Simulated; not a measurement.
**Run report: SnS₂, dielectric-response calculation**

The run: dielectric-response calculation of SnS₂ (3 atoms in the cell). Method and program: DFT, r2SCAN, plane waves, PAW, no spin polarisation.

The structure was built on a prototype by a generator. The geometry comes from this level: r2scan-rvv10 (a point of a series of strains). It belongs to a series of runs on one base structure; here: uniaxial_z strain -4.0%. Figures and captions count atoms from 1; the log counts them from 0 in places.

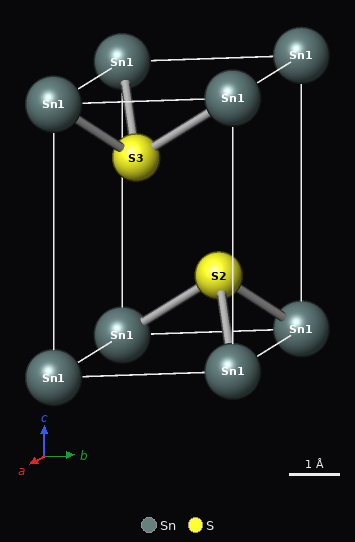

Fig. 1: The structure (ball-and-stick view of the cell of the calculation, seen slightly off an axis; atoms are numbered from 1 in the order of the input). An atom can appear more than once, as a periodic image.

**Input file**
```yaml
crystal:
  lattice:
    - [3.6607548065, 0.0, 0.0]
    - [-1.8303774033, 3.1703066595, 0.0]
    - [0.0, 0.0, 5.7233096226]
  atoms:
    - { symbol: Sn, position: [0.0, 0.0, 0.0] }
    - { symbol: S, position: [0.3333333333, 0.6666666667, 0.2546074586] }
    - { symbol: S, position: [0.6666666667, 0.3333333333, 0.7453925414] }
kpoints:
  mp_grid: { grid: [6, 6, 4] }
hamiltonian:
  xc: r2scan
scf:
  occupations: { method: fixed }
dielectric: {}
```

Machine: 2 threads of AMD EPYC (Zen 3), 1656 GiB of memory available, shared host.

Launched with:
```bash
dft run input.yaml --threads 2 --pin off --max-ram 29491MiB --backend cpu --events-out ev --progress --plain --runs-dir out
```

**What the program printed**
```
Engine: dft, x86_64-unknown-linux-gnu
Pseudopotentials: kind: paw
Pseudopotential: Sn, paw, valence charge 14, recommended cutoff 500 eV (meta_gga), Sn.paw
Pseudopotential: S, paw, valence charge 6, recommended cutoff 500 eV (meta_gga), S.paw
Functional definition: r2SCAN
  parameter k0 = 0.174
  parameter k1 = 0.065
  parameter a1 = 4.9479
  exchange = r2scan_x(k0 = k0, k1 = k1, a1 = a1)
  correlation = r2scan_c
Crystal: 3 atoms, lattice volume = 66.423 Å³
Basis set: ecut = 500 eV, 1701 PW (Γ), exchange–correlation on 108×108×180 points (64 copies of the dense FFT grid, shifted against one another)
Bands: 17, of which v1, the nominal top of the filled ones, is band 13 counted from 1 (12 counted from 0)
Symmetry: 12 space group operations
k-points: 47 of 144 (irreducible under 2 space group operations, time reversal used)
Non-local potential: Sn, projectors of the file, l = 0: 2, l = 1: 2, l = 2: 2, l = 3: 2
Non-local potential: S, projectors of the file, l = 0: 2, l = 1: 2, l = 2: 2
PAW form: soft (Blöchl's): semilocal exchange-correlation on the pseudo side does not see the compensation charge
PAW frozen core: Sn, regenerated for the run's functional (the file was generated under x = pbe(κ = 0.804, μ = 0.2195149727645171), c = pbe(β = 0.06672455060314922))
PAW frozen core: S, regenerated for the run's functional (the file was generated under x = pbe(κ = 0.804, μ = 0.2195149727645171), c = pbe(β = 0.06672455060314922))
PAW one-centre angular grid: Sn, 590 points (default); XC on 249 of its mesh's 2787 points in the sphere
PAW one-centre angular grid: S, 302 points (default); XC on 160 Gauss nodes
Initial density: superposition of atomic densities (neutral atoms: chi_scale 0, normalization atom), corrected by the library's trained network
Initial wavefunctions: pseudopotential atomic-orbital guess
Functional: x = r2scan, c = r2scan; τ floored in thin density (d = 2e-4 eV/Å³)
SCF iter   1: F=—  HF=-7851.670674 eV  |F-HF|=—  |Δ(HF+E_count)|=         —  Δρ=6.41e-3  dr2=1.74e-2  dr2_τ=1.75e-2  ethr=1.77e-3  ⟨swp⟩=5.0  Hψ=3766  notcnv=0  defer=88
preconditioner: auto → Resta (q_TF=auto, 2.333 Å⁻¹)  ε∞=2.9  [insulator: Δε(μ)=1.583 eV  Ē_g=16.944 eV  n_scr=22 (ndim 8)  ℏωp=23.2 eV  f_vac=0.016  ε∞_Penn≈2.9]
SCF iter   2: F=—  HF=-7851.700364 eV  |F-HF|=—  |Δ(HF+E_count)|=   2.97e-2  Δρ=3.57e-3  dr2=5.62e-3  dr2_τ=6.57e-5  ethr=6.69e-5  ⟨swp⟩=2.7  Hψ=1759  notcnv=0  defer=91
SCF iter   3: F=—  HF=-7851.700029 eV  |F-HF|=—  |Δ(HF+E_count)|=   3.35e-4  Δρ=5.14e-4  dr2=1.58e-4  dr2_τ=1.40e-5  ethr=2.16e-5  ⟨swp⟩=2.6  Hψ=1206  notcnv=0  defer=91
SCF iter   4: F=—  HF=-7851.699977 eV  |F-HF|=—  |Δ(HF+E_count)|=   5.22e-5  Δρ=1.23e-4  dr2=6.34e-6  dr2_τ=8.94e-7  ethr=6.08e-7  ⟨swp⟩=2.0  Hψ=1491  notcnv=0  defer=91
SCF iter   5: F=—  HF=-7851.699979 eV  |F-HF|=—  |Δ(HF+E_count)|=   2.63e-6  Δρ=3.81e-5  dr2=6.73e-7  dr2_τ=1.89e-8  ethr=2.44e-8  ⟨swp⟩=2.0  Hψ=1093  notcnv=0
SCF iter   6: F=—  HF=-7851.699981 eV  |F-HF|=—  |Δ(HF+E_count)|=   1.42e-6  Δρ=7.39e-6  dr2=6.33e-8  dr2_τ=2.06e-9  ethr=2.59e-9  ⟨swp⟩=2.4  Hψ=1311  notcnv=0
SCF iter   7: F=—  HF=-7851.699981 eV  |F-HF|=—  |Δ(HF+E_count)|=  6.75e-10  Δρ=1.24e-6  dr2=9.66e-10  dr2_τ=9.48e-11  ethr=2.44e-10  ⟨swp⟩=3.0  Hψ=1345  notcnv=0
SCF iter   8: F=-7851.699981 eV  HF=-7851.699981 eV  |F-HF|=2.64e-11  |Δ(HF+E_count)|=  6.15e-10  Δρ=2.29e-7  dr2=3.91e-11  dr2_τ=1.12e-12  ethr=1.00e-12  ⟨swp⟩=5.3  Hψ=3518  notcnv=0
SCF 1 converged in 8 iterations: F = -7851.699981 eV  dr2 = 3.91e-11
  greatest PAW one-centre occupation: 0.993 electrons in one spin orbital (limit 2), on the Sn atom at site 0 (counted from 0), in its partial waves of l = 2
DFPT response loops at Γ: preconditioner auto → Resta (q_TF=auto, 2.333 Å⁻¹)  ε∞=6.1 (no band partly filled); β = 1.00, the filter's whole step (`scf.mixing.beta` (0.50) is not read by the response loops at its default; to damp them type it under 1.00, their step now; it binds the ground state too); Broyden in place of MSR1
── the response to a field inside a basis, on 10×10×6 k-points: an SCF that follows is theirs, and a resumed run solves both again ──
Bands: 14, of which v1, the nominal top of the filled ones, is band 13 counted from 1 (12 counted from 0)
k-points: 165 of 600 (irreducible under 4 space group operations)
Initial density: handed on by an earlier stage of this run
Initial wavefunctions: pseudopotential atomic-orbital guess (no wavefunctions were taken with the density)
Eigensolver: Dense (165 Hₖ)
SCF iter   1: F=—  HF=-7851.699465 eV  |F-HF|=—  |Δ(HF+E_count)|=         —  Δρ=1.32e-4  dr2=9.79e-6  dr2_τ=8.16e-7  ethr=1.00e-1
preconditioner: auto → Resta (q_TF=auto, 2.333 Å⁻¹)  ε∞=3.7  [insulator: Δε(μ)=1.624 eV  Ē_g=14.211 eV  n_scr=22 (ndim 8)  ℏωp=23.2 eV  f_vac=0.015  ε∞_Penn≈3.7]
SCF iter   2: F=—  HF=-7851.699467 eV  |F-HF|=—  |Δ(HF+E_count)|=   1.71e-6  Δρ=7.12e-5  dr2=2.19e-6  dr2_τ=2.89e-7  ethr=3.77e-8
SCF iter   3: F=—  HF=-7851.699468 eV  |F-HF|=—  |Δ(HF+E_count)|=   1.33e-6  Δρ=1.78e-5  dr2=1.66e-7  dr2_τ=4.59e-9  ethr=8.42e-9
SCF iter   4: F=-7851.699468 eV  HF=-7851.699468 eV  |F-HF|=2.76e-9  |Δ(HF+E_count)|=   1.48e-7  Δρ=2.72e-6  dr2=4.32e-9  dr2_τ=3.91e-10  ethr=6.38e-10
SCF 1 converged in 4 iterations: F = -7851.699468 eV  dr2 = 4.32e-9
DFPT response loops at Γ: mixed as the last ones told, above
SCF converged after 8 iterations
Free energy (F): -7851.699981 eV
Harris-Foulkes:  -7851.699981 eV  (|F-HF|=2.64e-11)
Internal energy: -7851.699981 eV  (E = F + TS)
E sigma→0 (E₀):  -7851.699981 eV
Fermi energy:    6.786630 eV
--- Per-component energies (eV) ---
  E_band       = -127.547592
  E_kinetic    = 400.592972
  E_local      = -1514.983606  (includes V_loc(G=0)·N_el)
  E_nonlocal   = 26.240451
  E_hartree    = 810.554951
  E_xc         = -555.987136
  E_vxc        = -290.577745  (∫ρ·V_xc dr)
  E_paw        = -5385.447544  (= ΣΔE_a)
  E_vpaw       = -384.998428  (= ΣTr[D̂ρ^β])
  E_aug_tail   = 0.000002  (compensation charges beyond the density's cutoff)
  E_vtau       = 15.068962  (kinetic-family band-sum trace: ∫τ·v_τ [+ j·A + Jᵃ·Aᵃ] dr)
  E_ewald      = -1633.185856
  E_core_change = 0.515786  (= ΣΔE_core)
  E_smearing   = -0.000000  (= −TS)
  E_closure    = -0.000000  (closes the sum)
  Σ components = -7851.699981   (vs F -7851.699981, Δ=0.00e0)
--- Band table (eV; the first three rows and the last of 47) ---
  k-point 0: bands = ["-15.0863", "-15.0863", "-15.0356", "-15.0095", "-15.0095", "-7.8411", "-5.6331", "0.8317", "5.8567", "5.8567", "6.1088", "6.1088", "6.7866", "8.9215", "10.6394", "12.4286", "12.4286"]
  k-point 1: bands = ["-15.0863", "-15.0863", "-15.0355", "-15.0095", "-15.0095", "-7.7365", "-5.8673", "1.3959", "5.6793", "5.7846", "5.7846", "6.2139", "6.2139", "9.6342", "10.7034", "12.2481", "12.2481"]
  k-point 2: bands = ["-15.0863", "-15.0863", "-15.0353", "-15.0095", "-15.0095", "-7.6072", "-6.1158", "2.1936", "4.5719", "5.7381", "5.7381", "6.2945", "6.2945", "10.1138", "10.7634", "12.0818", "12.0818"]
  k-point 46: bands = ["-15.1527", "-15.0729", "-15.0331", "-14.9942", "-14.9766", "-5.9100", "-5.0943", "-0.2954", "2.0307", "3.3520", "3.9463", "5.4000", "6.2217", "9.3558", "12.4633", "13.4752", "13.5715"]
--- Dielectric response (ions clamped): 3 representative field directions + reference, inside a basis on a mesh of 600 k-points (Σ response iterations 15) ---
  ε∞ (high-frequency dielectric tensor):
        7.878311    -0.000000     0.000000
        0.000000     7.878311     0.000000
        0.000000     0.000000     6.127549
  Born effective charges Z* (e; rows j = field, columns β = displacement):
    site 0:
         4.92462    0.00000   -0.00000
         0.00000    4.92462   -0.00000
        -0.00000   -0.00000    2.03436
    site 1:
        -2.46231   -0.00000    0.00000
        -0.00000   -2.46231    0.00000
        -0.00000    0.00000   -1.01718
    site 2:
        -2.46231   -0.00000    0.00000
         0.00000   -2.46231    0.00000
         0.00000    0.00000   -1.01718
  Z* charge neutrality: 2.506e-3 e pre-enforcement
  solved inside a basis spanned on kpoints, on 10×10×6 k-points, its susceptibility summed on 14×14×8: ε∞ is read to err by 2.9e-2, Z* by 3.0e-2 e (field_mesh: kpoints solves on kpoints); Z* is corrected for what the basis lacks
```

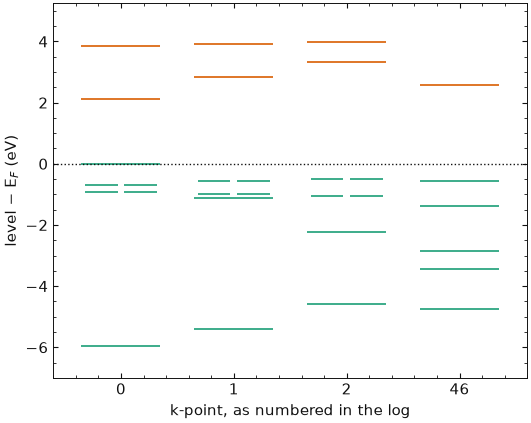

Fig. 2: Kohn–Sham levels near the Fermi level (dotted) at the few k-points that the log prints; levels within 0.02 eV of each other stand side by side. Among these points the highest filled and lowest empty levels are 2.13 eV apart; the gap on the full mesh, 1.59 eV, has an edge at a point that isn't printed.

**Results in brief**

| quantity | value |
| --- | --- |
| outcome | converged |
| space group (tolerance 0.01 Å) | P-3m1 (164) |
| electrons treated | 26 |
| free energy | −7851.7000 eV |
| Fermi energy | 6.787 eV |
| gap on the k-point mesh | 1.59 eV |
| ε∞ (xx, yy, zz) | 7.88, 7.88, 6.13 |
| Born charges (mean of the diagonal) | Sn1 (3.96 e); S2, S3 (−1.98 e) |
| wall time | 1.9 min (CPU time 3.8 min) |
| peak memory | 1.5 GiB |
